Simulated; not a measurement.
```yaml
crystal:
  lattice:
    - [6.47940, 0.00000, 0.00000]
    - [0.00000, 0.00000, -6.47940]
    - [0.00000, 6.47940, 0.00000]
  atoms:
    - { symbol: In, position: [0.50000, 0.50000, 0.00000] }
    - { symbol: In, position: [0.00000, 0.50000, 0.50000] }
    - { symbol: In, position: [0.00000, 0.00000, 0.00000] }
    - { symbol: In, position: [0.50000, 0.00000, 0.50000] }
    - { symbol: Sb, position: [0.25000, 0.75000, 0.25000] }
    - { symbol: Sb, position: [0.75000, 0.75000, 0.75000] }
    - { symbol: Sb, position: [0.75000, 0.25000, 0.25000] }
    - { symbol: Sb, position: [0.25000, 0.25000, 0.75000] }
```

Space group F-43m; a generated structure, not necessarily the stable one.

These are results of DFT HSE06, spin-orbit coupling, plane waves, PAW, not measurements.

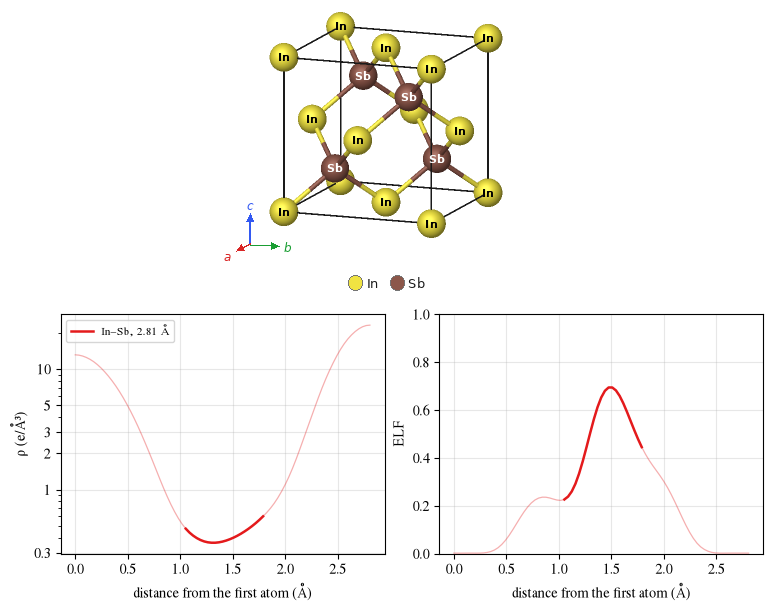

InSb. Valence pseudo-density and ELF along straight lines between neighbouring atoms. Thin, pale parts lie inside the atomic spheres. The structure is drawn too.

In a PAW calculation such maps are meaningful between the atoms, not at the nuclei.

### What can be read from the curves?

In–Sb (2.81 Å): ρ is about 0.37 e/Å³ halfway; the ELF peaks at about 0.70 between the atoms.

Cost: the HSE06 single point with spin-orbit coupling behind this (2 atoms in its input) needed 8 min on 8 threads of Arm Neoverse N1, with a peak memory of 4 GiB. Command: `dft run input.yaml --threads 8 --pin off --max-ram 16384MiB --backend cpu --events-out ev --progress --plain --runs-dir out`. The host was shared, and the program was a development build.
